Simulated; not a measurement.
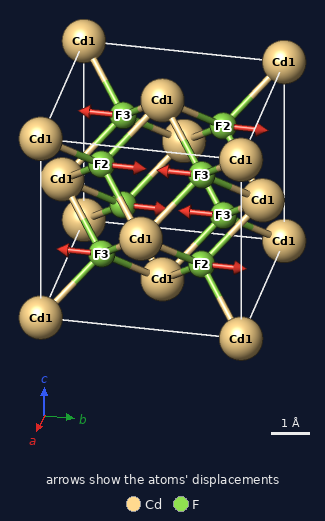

One vibrational mode of solid CdF2 (a generated structure) at the zone centre. The red arrows are the displacements of the atoms (eigenvector over the root of the mass), of arbitrary overall length and sign. Style: ball-and-stick. Shown: the conventional cell (4 times the calculation's cell), from a free direction. Lengths and directions refer to the drawn axes.

The calculation used DFT PBE, scalar-relativistic, plane waves, PAW.

Input
```yaml
crystal:
  lattice:
    - [0.0, 2.7407041214, 2.7407041214]
    - [2.7407041214, 0.0, 2.7407041214]
    - [2.7407041214, 2.7407041214, 0.0]
  atoms:
    - { symbol: Cd, position: [0.0, 0.0, 0.0] }
    - { symbol: F, position: [0.25, 0.25, 0.25] }
    - { symbol: F, position: [0.75, 0.75, 0.75] }
basis:
  ecutwfc: 420
kpoints:
  mp_grid: { grid: [8, 8, 8] }
hamiltonian:
  xc: pbe
scf:
  occupations: { method: fixed }
output:
  eigenvalues: true
phonons:
  method: dfpt
  dielectric: true
  rigid_motions: translations
  eigenvectors: true
  qmesh: [2, 2, 2]
  temperatures: { t_max: 1000, t_step: 100 }
  qpath:
    path:
      - [[0.0, 0.0, 0.0], [0.5, 0.0, 0.5], [0.625, 0.25, 0.625]]
      - [[0.375, 0.375, 0.75], [0.0, 0.0, 0.0], [0.5, 0.5, 0.5], [0.5, 0.25, 0.75], [0.5, 0.0, 0.5]]
    npoints: 8
```

Run as
```bash
dft run input.yaml --threads 1 --pin off --max-ram 2048MiB --backend cpu --events-out ev --progress --plain --runs-dir out
```

Frequencies are those without the non-analytic (LO–TO) term.

**Give the symmetry, activity and frequency of this mode.**

This is the T₂g mode (triply degenerate; one member of the set is drawn) at 285 cm⁻¹, the highest optical level, Raman-active by symmetry. The Cd atoms stay at rest; atoms of one kind move against one another, with no net shift of their sublattice.

The PBE phonon run behind this needed 80 s on one thread of Intel Xeon Platinum 8375C (Ice Lake), with a peak memory of 0.65 GiB. The host was shared, so the time is rough. The program was a development build.
